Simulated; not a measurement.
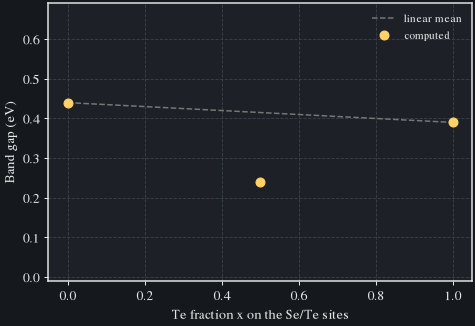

Band gap against composition for ordered alloys between CdSe (x = 0) and CdTe (x = 1) on the zincblende lattice, each cell relaxed with r2SCAN. Gaps are the smallest over the k points computed, and direct or indirect in the zone of each ordered cell. PBE, built-in PAW set, spin-orbit coupling, no magnetisation.

How large is the bowing?

With b = (linear mean − gap)/[x(1 − x)], the cells give 0.7 eV for Cd$_{2}$TeSe (CuAu order).

| cell | x | atoms | space group | volume (Å³/atom) | gap (eV) | kind |
| --- | --- | --- | --- | --- | --- | --- |
| CdSe | 0.00 | 2 | F-43m | 28.87 | 0.44 | direct |
| Cd$_{2}$TeSe | 0.50 | 4 | P-4m2 (CuAu order) | 31.95 | 0.24 | direct |
| CdTe | 1.00 | 2 | F-43m | 35.29 | 0.39 | direct |

The end compounds differ by 6.9 % in lattice parameter (cube root of the volume). Small ordered cells aren't random alloys; their gaps depend on the ordering. LDA, GGA and most meta-GGA functionals understate gaps. The usual form of CdSe is wurtzite, though both occur. Cd$_{2}$TeSe: the cell was built by a generator and needn't be a form met in nature.

Timing: 3 timed runs behind this (inputs of 2 to 4 atoms) needed 4.6 to 28 s of wall time each, on 2 to 4 threads of Arm Neoverse V1 or Arm Neoverse V2 (where recorded). Some hosts were shared, and the program was a development build.
